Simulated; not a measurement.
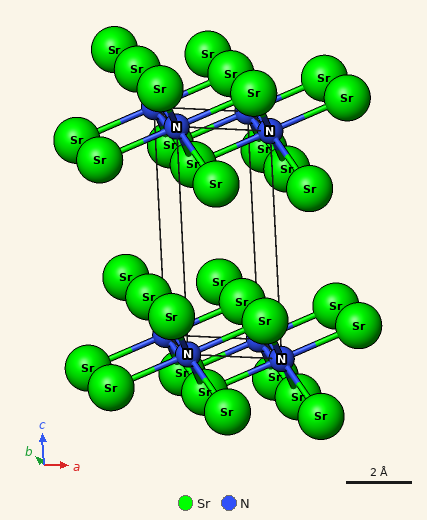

A ball-and-stick rendering, viewed slightly off an axis. The edges of the simulation cell are marked. Bonded atoms from the next cells complete the picture.

```xyz
3
Lattice="1.9261 3.3361 0.0000 -1.9261 3.3361 0.0000 -1.9261 1.1120 6.7164" Properties=species:S:1:pos:R:3 pbc="T T T"
Sr   -1.9261    3.3361    5.3660
Sr    0.0000    4.4481    1.3505
N    -1.9259    1.1119    6.7158
```

All computed values are from the program, DFT, PAW plane waves, PBE. Settings: plane-wave cutoff 420 eV, an 11×11×11 k-point grid, Fermi-Dirac smearing of 0.1 eV, no spin polarisation.

Q: List the Bader charges.

A: Sr +0.96 e; N -1.93 e.

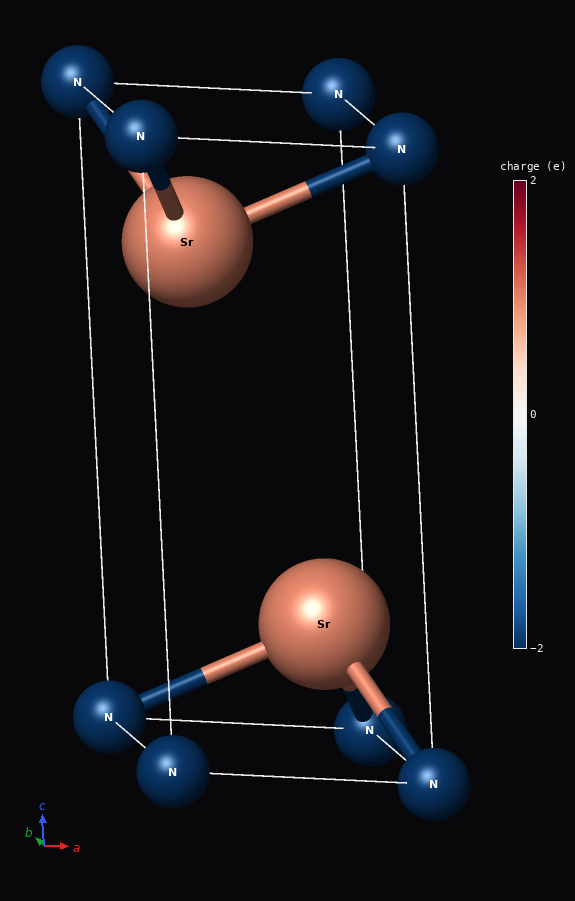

The atoms coloured by those charges.

The geometry is that of a generated cell, made by putting these elements into a known structure type (the compound may or may not exist in this form), without relaxation. It went into a calculation with the program.

The run behind this (3 atoms in its input) took 21 s of wall time on one thread (processor not recorded). The program was a development build.
